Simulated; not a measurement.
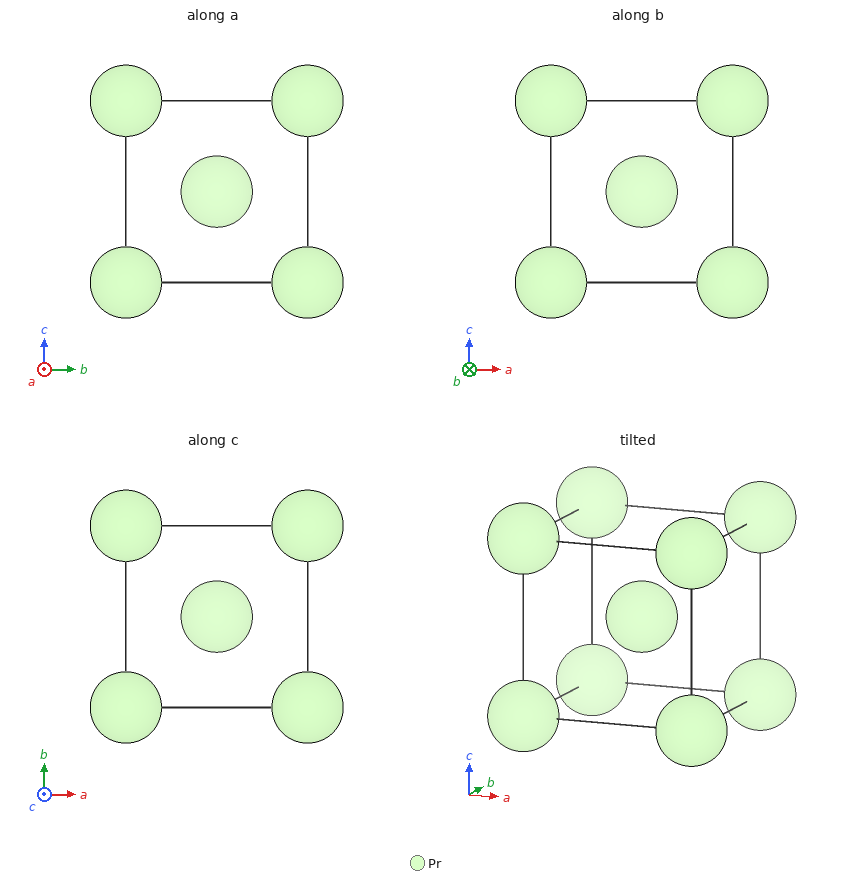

Structure drawing (spheres-only), viewed along the a axis, along the b axis, along the c axis and slightly off an axis. One conventional unit cell is outlined, and atoms on its boundary appear in each equivalent place.

Lattice parameters: a = 4.097 Å, b = 4.097 Å, c = 4.097 Å, α = 90.00°, β = 90.00°, γ = 90.00°. Put a along x and b in the xy plane.

Set out the cell and atoms as a POSCAR file.

Answer.
```
Pr
1.0
     4.097    0.000    0.000
     0.000    4.097    0.000
     0.000    0.000    4.097
Pr
2
Direct
  0.0000 0.0000 0.0000
  0.5000 0.5000 0.5000
```

Its origin is a structure type filled with this element by a generator (whether the element takes this form wasn't checked). The cell was then set to another volume. It was run through an electronic-structure code as a DFT input.

Run time: the PBE single point with spin-orbit coupling behind this took 46 s on 4 threads (processor not recorded). The program was a development build.
